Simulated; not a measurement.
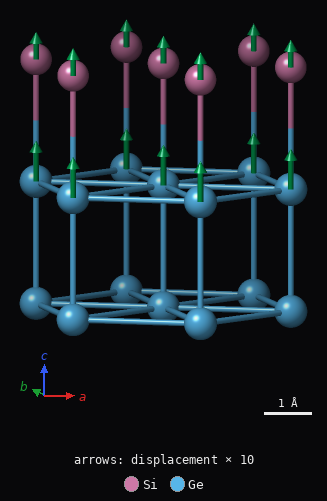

This is a relaxation of crystalline Si$_{2}$Ge$_{3}$ (a generated structure, set up in P6/mmm) (coarse preliminary run). The starting structure is drawn; green arrows show the displacements (the part carried along by the change of the cell is left out), 10 times their true length.

A ball-and-stick model of the atoms within 4.2 Å of the atom that moves most (axes of the cell of the calculation), seen slightly off an axis.

Method: DFT PBE, scalar-relativistic, plane waves, PAW.

Input
```yaml
crystal:
  lattice:
    - [2.78932614, 0.0, 0.0]
    - [-1.39466307, 2.41562729, 0.0]
    - [0.0, 0.0, 13.09669695]
  atoms:
    - { symbol: Si, position: [0.0, 0.0, 0.6] }
    - { symbol: Si, position: [0.0, 0.0, 0.4] }
    - { symbol: Ge, position: [0.0, 0.0, 0.8] }
    - { symbol: Ge, position: [0.0, 0.0, 0.0] }
    - { symbol: Ge, position: [0.0, 0.0, 0.2] }
basis:
  ecutwfc: 420
kpoints:
  mp_grid: { grid: [6, 6, 2] }
hamiltonian:
  xc: pbe
scf:
  occupations: { method: gaussian, width: 0.1 }
  lower_state_search: "off"
output:
  forces: true
  stress: true
  eigenvalues: true
relax:
  adjacent_minimum: "off"
  f_tol: 0.04
  max_steps: 70
  cell: { stress_tol: 0.4 }
```

Launched with:
```bash
dft run input.yaml --threads 1 --pin off --max-ram 2560MiB --backend cpu --events-out ev --progress --plain --runs-dir out
```

Q: Which element moves most?

A: Germanium: up to 0.087 Å, against 0.060 Å for silicon.

Q: What happened in the run?

A: After 2 accepted moves (3 points after the start) the energy has fallen by 36.5 meV per atom. The largest force component goes from 0.45 to 0.027 eV/Å. The pressure goes from 1.88 to 0.12 GPa. At 1 point the geometry stayed and the basis and grid were re-selected for the new cell (energy shift of 0.1 meV per atom at most each time). The largest moves relative to the cell, 0.087 Å, are those of Ge3 and Ge5. Ge5 goes along +c. Largest moves by element: Ge 0.087 Å, Si 0.060 Å. The drawn cell changes as follows: a = b 2.789 → 2.756 Å (−1.2 %), c 13.097 → 13.643 Å (+4.2 %); the volume changes by +1.7 %. Near-neighbour distances that change, for instance: Ge4–Ge5 2.619 → 2.816 Å, Si2–Ge5 2.619 → 2.701 Å, Ge4–Ge4 2.789 → 2.756 Å. The space group stays P6/mmm (No. 191).

Limits of the set-up: the k-point mesh may be coarse for a cell with partly filled bands.

The PBE cell relaxation behind this (5 atoms in its input) took 16 s of wall time on one thread of Intel Xeon at 2.7 GHz, with a peak memory of 0.4 GiB. The host was shared with other jobs. The program was a development build.
